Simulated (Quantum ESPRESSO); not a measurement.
# GaSb: relaxation of cell and atoms (part 2 of 2)

The same run, continued: GaSb (I-4m2, 2 atoms in the cell); Kohn-Sham DFT of a periodic cell, WC, GBRV 1.5 PBE (Quantum ESPRESSO 7.5); cutoff 761.92 eV, 23×23×23 k-mesh, Gaussian smearing of 0.1 eV. The run did not end well.

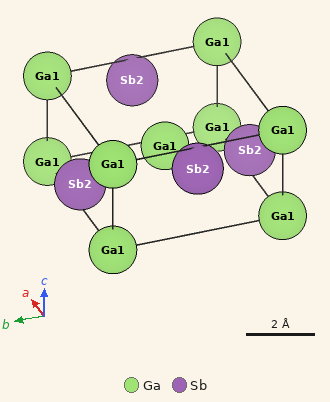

Fig. 1: The input geometry (spheres-only view of the cell 2 times as large as that of the calculation, set on its symmetry axes, seen at an oblique angle; atoms are numbered from 1 in the order of the input). An atom can appear more than once, as a periodic image.

## What the program printed, continued
```
     Energy error            =      5.8E-04 Ry
     Gradient error          =      0.0E+00 Ry/Bohr
     Cell gradient error     =      1.9E+01 kbar

     number of scf cycles    =   2
     number of bfgs steps    =   1

     enthalpy           old  =    -599.7355302360 Ry
     enthalpy           new  =    -599.7361115682 Ry

     CASE: enthalpy          _new < enthalpy          _old

     new trust radius        =       0.0264481844 bohr
     new conv_thr            =            4.0E-12 Ry

     new unit-cell volume =    276.60121 a.u.^3 (    40.98807 Ang^3 )
     density =      7.75750 g/cm^3

CELL_PARAMETERS (angstrom)
  -2.639176200   2.639176200   1.471162740
   2.639176200  -2.639176200   1.471162740
   2.639176200   2.639176200  -1.471162740

ATOMIC_POSITIONS (crystal)
Ga               0.0000000000        0.0000000000        0.0000000000
Sb               0.7500000000        0.2500000000        0.5000000000

     NEW-OLD atomic charge density approx. for the potential
     New effective cutoffs (rho, wfc):  459.47   57.53

     Self-consistent Calculation

     iteration #  1     ecut=    56.00 Ry     beta= 0.50
     Davidson diagonalization with overlap
     c_bands:  1 eigenvalues not converged
     ethr =  1.00E-06,  avg # of iterations =  5.2

     Threshold (ethr) on eigenvalues was too large:
     Diagonalizing with lowered threshold

     Davidson diagonalization with overlap
     ethr =  1.78E-08,  avg # of iterations =  2.2

     total energy              =    -599.90565095 Ry
     estimated scf accuracy    <       0.00000617 Ry

     iteration #  2     ecut=    56.00 Ry     beta= 0.50
     Davidson diagonalization with overlap
     ethr =  1.81E-08,  avg # of iterations =  1.3

     total energy              =    -599.90565140 Ry
     estimated scf accuracy    <       0.00000086 Ry

     iteration #  3     ecut=    56.00 Ry     beta= 0.50
     Davidson diagonalization with overlap
     ethr =  2.52E-09,  avg # of iterations =  1.8

     total energy              =    -599.90565151 Ry
     estimated scf accuracy    <       0.00000006 Ry

     iteration #  4     ecut=    56.00 Ry     beta= 0.50
     Davidson diagonalization with overlap
     ethr =  1.72E-10,  avg # of iterations =  4.1

     total energy              =    -599.90565154 Ry
     estimated scf accuracy    <          4.2E-09 Ry

     iteration #  5     ecut=    56.00 Ry     beta= 0.50
     Davidson diagonalization with overlap
     ethr =  1.23E-11,  avg # of iterations =  2.0

     total energy              =    -599.90565154 Ry
     estimated scf accuracy    <          5.6E-10 Ry

     iteration #  6     ecut=    56.00 Ry     beta= 0.50
     Davidson diagonalization with overlap
     ethr =  1.65E-12,  avg # of iterations =  2.6

     total energy              =    -599.90565154 Ry
     estimated scf accuracy    <          1.3E-11 Ry

     iteration #  7     ecut=    56.00 Ry     beta= 0.50
     Davidson diagonalization with overlap
     ethr =  1.00E-13,  avg # of iterations =  4.0

     End of self-consistent calculation

     Number of k-points >= 100: set verbosity='high' to print the bands.

     the Fermi energy is    13.1378 ev

!    total energy              =    -599.90565154 Ry
     estimated scf accuracy    <          1.2E-12 Ry
     smearing contrib. (-TS)   =      -0.00027494 Ry
     internal energy E=F+TS    =    -599.90537661 Ry

     The total energy is F=E-TS. E is the sum of the following terms:
     one-electron contribution =    -409.79144240 Ry
     hartree contribution      =     224.06160660 Ry
     xc contribution           =     -92.32012103 Ry
     ewald contribution        =    -321.85541978 Ry

     convergence has been achieved in   7 iterations

     Forces acting on atoms (cartesian axes, Ry/au):

     atom    1 type  1   force =     0.00000000    0.00000000    0.00000000
     atom    2 type  2   force =     0.00000000    0.00000000    0.00000000

     Total force =     0.000000     Total SCF correction =     0.000000

     Computing stress (Cartesian axis) and pressure

          total   stress  (Ry/bohr**3)                   (kbar)     P=       92.49
   0.00060088   0.00000000   0.00000000           88.39        0.00        0.00
   0.00000000   0.00060088   0.00000000            0.00       88.39        0.00
   0.00000000  -0.00000000   0.00068448            0.00       -0.00      100.69

     Energy error            =      3.1E-04 Ry
     Gradient error          =      0.0E+00 Ry/Bohr
     Cell gradient error     =      1.1E+01 kbar

     number of scf cycles    =   3
     number of bfgs steps    =   2

     enthalpy           old  =    -599.7361115682 Ry
     enthalpy           new  =    -599.7364248268 Ry

     CASE: enthalpy          _new < enthalpy          _old

     new trust radius        =       0.0057546782 bohr
     new conv_thr            =            4.0E-12 Ry

     new unit-cell volume =    276.47295 a.u.^3 (    40.96906 Ang^3 )
     density =      7.76110 g/cm^3

CELL_PARAMETERS (angstrom)
  -2.636284719   2.636284719   1.473707957
   2.636284719  -2.636284719   1.473707957
   2.636284719   2.636284719  -1.473707957

ATOMIC_POSITIONS (crystal)
Ga               0.0000000000        0.0000000000        0.0000000000
Sb               0.7500000000        0.2500000000        0.5000000000

     NEW-OLD atomic charge density approx. for the potential
     New effective cutoffs (rho, wfc):  460.42   57.66

     Self-consistent Calculation

     iteration #  1     ecut=    56.00 Ry     beta= 0.50
     Davidson diagonalization with overlap
     ethr =  1.00E-06,  avg # of iterations =  3.2

     Threshold (ethr) on eigenvalues was too large:
     Diagonalizing with lowered threshold

     Davidson diagonalization with overlap
     ethr =  1.87E-09,  avg # of iterations =  4.1

     total energy              =    -599.90561000 Ry
     estimated scf accuracy    <       0.00000072 Ry

     iteration #  2     ecut=    56.00 Ry     beta= 0.50
     Davidson diagonalization with overlap
     ethr =  2.13E-09,  avg # of iterations =  1.1

     total energy              =    -599.90561001 Ry
     estimated scf accuracy    <       0.00000010 Ry

     iteration #  3     ecut=    56.00 Ry     beta= 0.50
     Davidson diagonalization with overlap
     ethr =  2.95E-10,  avg # of iterations =  2.0

     total energy              =    -599.90561002 Ry
     estimated scf accuracy    <          6.5E-09 Ry

     iteration #  4     ecut=    56.00 Ry     beta= 0.50
     Davidson diagonalization with overlap
     ethr =  1.91E-11,  avg # of iterations =  2.1

     total energy              =    -599.90561002 Ry
     estimated scf accuracy    <          5.4E-10 Ry

     iteration #  5     ecut=    56.00 Ry     beta= 0.50
     Davidson diagonalization with overlap
     ethr =  1.58E-12,  avg # of iterations =  3.8

     total energy              =    -599.90561002 Ry
     estimated scf accuracy    <          1.2E-11 Ry

     iteration #  6     ecut=    56.00 Ry     beta= 0.50
     Davidson diagonalization with overlap
     ethr =  1.00E-13,  avg # of iterations =  2.1

     End of self-consistent calculation

     Number of k-points >= 100: set verbosity='high' to print the bands.

     the Fermi energy is    13.1468 ev

!    total energy              =    -599.90561002 Ry
     estimated scf accuracy    <          1.9E-12 Ry
     smearing contrib. (-TS)   =      -0.00027371 Ry
     internal energy E=F+TS    =    -599.90533630 Ry

     The total energy is F=E-TS. E is the sum of the following terms:
     one-electron contribution =    -409.71836567 Ry
     hartree contribution      =     224.03387710 Ry
     xc contribution           =     -92.32077807 Ry
     ewald contribution        =    -321.90006966 Ry

     convergence has been achieved in   6 iterations

     Forces acting on atoms (cartesian axes, Ry/au):

     atom    1 type  1   force =     0.00000000    0.00000000    0.00000000
     atom    2 type  2   force =     0.00000000    0.00000000    0.00000000

     Total force =     0.000000     Total SCF correction =     0.000000

     Computing stress (Cartesian axis) and pressure

          total   stress  (Ry/bohr**3)                   (kbar)     P=       92.89
   0.00060901  -0.00000000   0.00000000           89.59       -0.00        0.00
  -0.00000000   0.00060901   0.00000000           -0.00       89.59        0.00
   0.00000000   0.00000000   0.00067631            0.00        0.00       99.49

     Energy error            =      3.7E-05 Ry
     Gradient error          =      0.0E+00 Ry/Bohr
     Cell gradient error     =      9.5E+00 kbar

     number of scf cycles    =   4
     number of bfgs steps    =   3

     enthalpy           old  =    -599.7364248268 Ry
     enthalpy           new  =    -599.7364617755 Ry

     CASE: enthalpy          _new < enthalpy          _old

     new trust radius        =       0.0086151109 bohr
     new conv_thr            =            4.0E-12 Ry

     new unit-cell volume =    276.63347 a.u.^3 (    40.99285 Ang^3 )
     density =      7.75660 g/cm^3

CELL_PARAMETERS (angstrom)
  -2.633640725   2.633640725   1.477525781
   2.633640725  -2.633640725   1.477525781
   2.633640725   2.633640725  -1.477525781

ATOMIC_POSITIONS (crystal)
Ga               0.0000000000        0.0000000000        0.0000000000
Sb               0.7500000000        0.2500000000        0.5000000000

     NEW-OLD atomic charge density approx. for the potential
     New effective cutoffs (rho, wfc):  461.26   57.77

     Self-consistent Calculation

     iteration #  1     ecut=    56.00 Ry     beta= 0.50
     Davidson diagonalization with overlap
     ethr =  1.00E-06,  avg # of iterations =  3.7

     Threshold (ethr) on eigenvalues was too large:
     Diagonalizing with lowered threshold

     Davidson diagonalization with overlap
```

This output came from the following input.

## The input
```
&CONTROL
  calculation = 'vc-relax'
  prefix = 'pwscf'
  outdir = './tmp'
  pseudo_dir = './pseudo'
  tprnfor = .true.
  tstress = .true.
  disk_io = 'low'
  nstep = 40
  forc_conv_thr = 0.0004
  etot_conv_thr = 1d-05
/
&SYSTEM
  ibrav = 0
  nat = 2
  ntyp = 2
  ecutwfc = 56
  ecutrho = 448
  nbnd = 25
  input_dft = 'wc'
  occupations = 'smearing'
  smearing = 'gaussian'
  degauss = 0.00734986
/
&ELECTRONS
  conv_thr = 4d-10
  electron_maxstep = 120
  mixing_beta = 0.5
/
&IONS
  ion_dynamics = 'bfgs'
/
&CELL
  cell_dynamics = 'bfgs'
  press = 90
  press_conv_thr = 0.3
/
ATOMIC_SPECIES
Ga    69.7230 ga_pbe_v1.4.uspp.F.UPF
Sb   121.7600 sb_pbe_v1.4.uspp.F.UPF
CELL_PARAMETERS angstrom
  -2.6750000000    2.6750000000    1.4750000000
   2.6750000000   -2.6750000000    1.4750000000
   2.6750000000    2.6750000000   -1.4750000000
ATOMIC_POSITIONS crystal
Ga     0.0000000000    0.0000000000    0.0000000000
Sb     0.7500000000    0.2500000000    0.5000000000
K_POINTS automatic
23 23 23 0 0 0
```

Launched with:
```bash
OMP_NUM_THREADS=1 pw.x -in pw.in > pw.out
```

## Outcome

| quantity | value |
| --- | --- |
| outcome | stopped at the time limit |
| space group (tolerance 0.01 Å) | I-4m2 (119) |
| hardware | 1 thread of Intel Xeon (Sapphire Rapids), 176 GiB of memory available, shared host |
| wall time | 52 min |
| peak memory | 0.92 GiB |

## What went wrong

The run was cut off by its time limit, so the output is incomplete. Further notes kept with the run: potentials made for another functional. Points of doubt noted for this run: potentials made for another functional.
